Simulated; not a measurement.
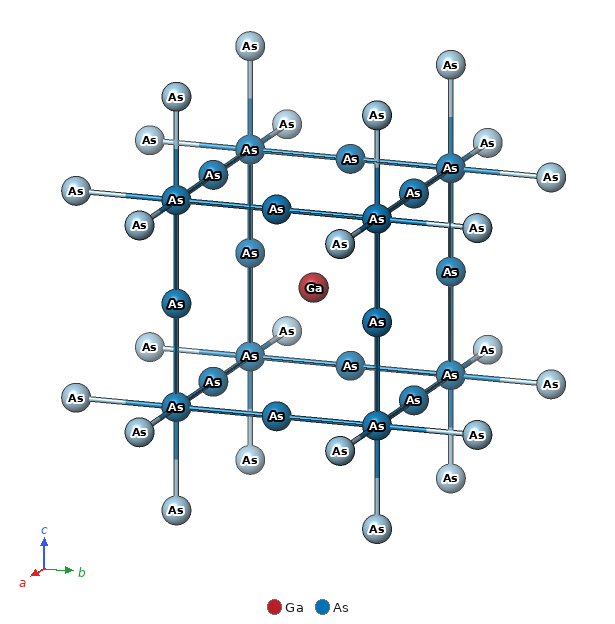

Crystal structure, ball-and-stick style, seen slightly off an axis. The conventional unit cell is outlined; an atom on or near a face, edge or corner is repeated at each equivalent position. Outside the box, the atoms bonded to those within are drawn, in fainter colours. Cell: a = 5.01 Å, b = 5.01 Å, c = 5.01 Å, α = 90.00°, β = 90.00°, γ = 90.00°.

The structure comes from a random cell made by a generator, so it need not be a real form of the compound. Earlier steps of the study, as a rule a relaxation of our own, may have changed the cell and positions, so they can lie some per cent off the listed ones. The program was used for an electronic-structure calculation on it.

**Caption:**

Its composition is GaAs₄. Space group Pm-3m (No. 221), lattice primitive cubic. The cell has 5 atoms, namely 1 Ga, 4 As. As takes two kinds of site: 3d with two As in a linear arrangement at about 2.5 Å; 1a with six As in an octahedral arrangement at about 2.5 Å. The bonds build a three-dimensional framework; Ga atoms get no bond from the drawing's distance rule.

Calculation details: DFT PBE, scalar-relativistic, plane waves, PAW; a basis cut at 420 eV, an 8×8×8 mesh of k-points, Gaussian smearing of 0.1 eV, no spin polarisation.

**Is it conducting or gapped at this level?**

No gap: in this calculation bands cross the Fermi level.

**Predict the Bader charges.**

Ga +0.39 e; As -0.13 to +0.01 e.

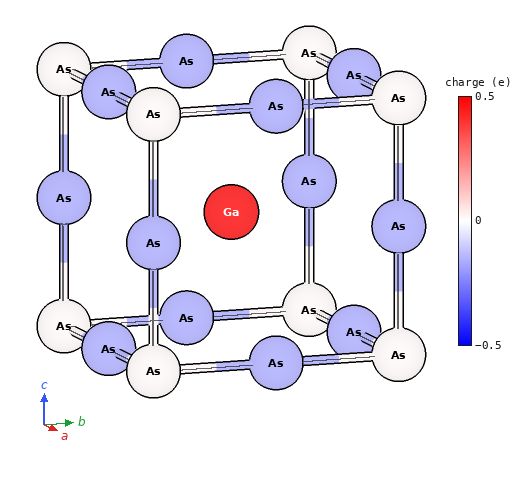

The atoms coloured by those charges. The run's cell of 5 atoms is drawn.

**Does the calculation find this structure at rest?**

Yes. All forces vanish to within 0.01 eV/Å. The pressure is 0.0 GPa, close to zero.

Time and hardware: the PBE single point behind this (5 atoms in its input) took 2.9 min of wall time on one thread of Intel Xeon at 2.5 GHz (Skylake/Cascade Lake), with a peak memory of 0.6 GiB. Command: `dft run input.yaml --threads 1 --pin off --max-ram 2560MiB --backend cpu --events-out ev --progress --plain --runs-dir out`. The host was shared with other jobs. The program was a development build.
